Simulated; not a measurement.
System: In₂GaAs₃.

```
Ga In As
1.0
     4.22010    0.00000    0.00000
    -2.11005    3.65471    0.00000
     0.00000    0.00000   10.34711
Ga In As
1 2 3
Direct
  0.00000 0.00000 0.00046
  0.66667 0.33333 0.67329
  0.33333 0.66667 0.32778
  0.66667 0.33333 0.92905
  0.33333 0.66667 0.58210
  0.00000 0.00000 0.23733
```

Space group P3m1; started from the ordered alloy on zincblende lattice prototype, which need not be the ambient phase; computed pressure about 2 GPa in this cell.

Computed with an electronic-structure code, DFT, PBE, plane waves, PAW.

Question: Predict the valence pseudo-density and electron localisation function between the atoms.

Answer: Ga–As (2.45 Å): ρ is about 0.47 e/Å³ halfway; the ELF peaks at about 0.80 between the atoms: localised, covalent bonding.
In–As (2.61 Å): ρ at the midpoint is about 0.42 e/Å³; the ELF peaks at about 0.75 between the atoms.
Ga–As (2.55 Å): ρ at the midpoint is about 0.43 e/Å³; the ELF peaks at about 0.80 between the atoms: a covalent bond.

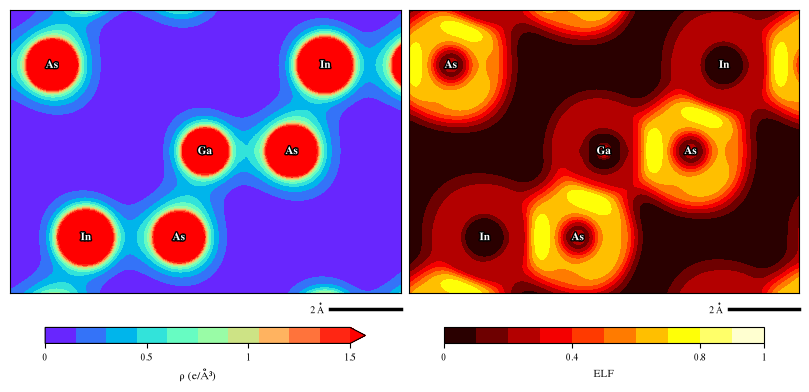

Computed valence pseudo-density and electron localisation function on the (110) plane of the conventional cell, in this order. 

The density is the valence pseudo-density of a PAW calculation; it isn't the true density close to the nuclei.

Cost: the PBE band structure behind this (6 atoms in its input) took 36 s of wall time on 4 threads of AMD EPYC (Zen 3), with a peak memory of 0.93 GiB. The command was `dft run input.yaml --threads 4 --pin off --max-ram 6451MiB --backend cpu --events-out ev --progress --plain --runs-dir out`. The host was shared, and the program was a development build.
